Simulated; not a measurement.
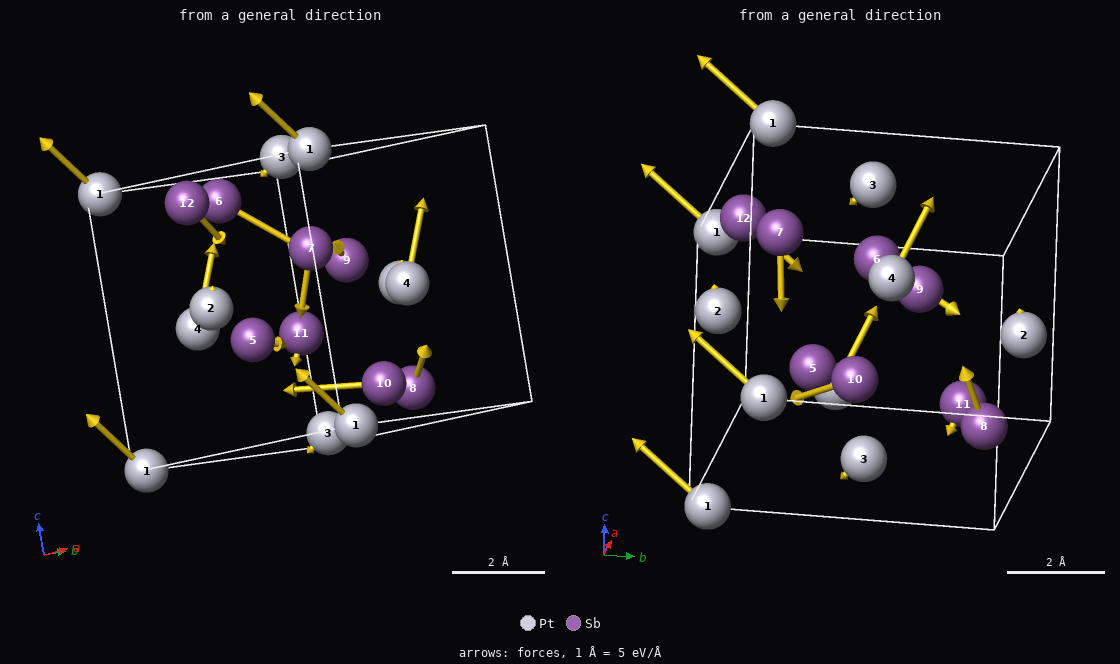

This spheres-only model is shown from two general directions. The simulation cell is outlined; an atom on or near a face, edge or corner is repeated at each equivalent position. The arrows are the computed forces on the atoms.

System: Sb2Pt. Method used: DFT, PAW plane waves, r2SCAN. It ran with a plane-wave cutoff of 500 eV, k-point mesh 3×3×3, Fermi-Dirac smearing of 0.1 eV, no spin polarisation.

> Do the forces show a relaxed structure?

No. The atoms still feel forces of up to about 11 eV/Å, far above a usual threshold of 0.01 to 0.03 eV/Å.

About the cell: it is a generated cell, made by putting these elements into a known structure type (the compound may or may not exist in this form), with the atoms shaken, and it is unrelaxed. The program was used for an electronic-structure calculation on it.

The run behind this (12 atoms in its input) needed 2 min on one thread (processor not recorded). The program was a development build.
